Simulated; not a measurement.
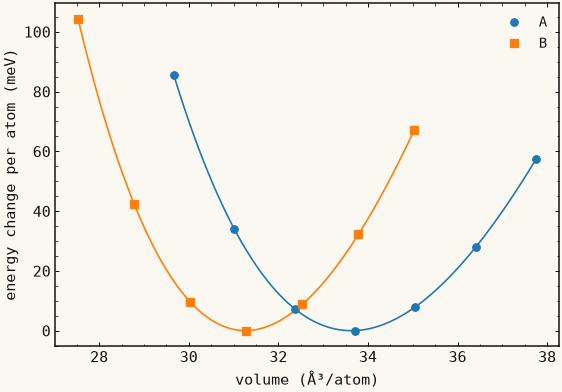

The figure compares two calculations of the energy against volume, each curve from its own zero. The first is for Te, space group Pm-3m (No. 221).

The cell holds 1 atom.

Calculation: plane-wave DFT, scalar-relativistic PAW made under PBE with cores redone for the functional, no dispersion; the given relaxed cell is scaled uniformly, energy at zero smearing counts from the unscaled cell, pressure at the given Fermi-Dirac smearing is positive in compression. Level: RPBE, no spin polarisation.

```csv
setting,value
wave cutoff,420 eV
smearing width,0.1 eV
k mesh,11×11×11
```

In the second, the level changes from RPBE to PBEsol, each curve being scaled from that level's own relaxed cell.

**Which of A and B is the second calculation, and what did the change do?**

B. The equilibrium volume falls from 33.63 to 31.26 Å³/atom (−7.0 %) and the bulk modulus rises from 45.8 to 58.8 GPa (+28 %).

V0 and the bulk modulus come from third-order Birch–Murnaghan fits.

Wall times: PBEsol equation of state (7 runs), 0.76 to 1.1 s each on 2 threads of Arm Neoverse V1; RPBE equation of state (7 runs), 0.69 to 1 s each on 2 threads of Intel Xeon Platinum 8488C (Sapphire Rapids). Each time covers all that its run computed. The hosts were shared, so the times are rough. The program was a development build.
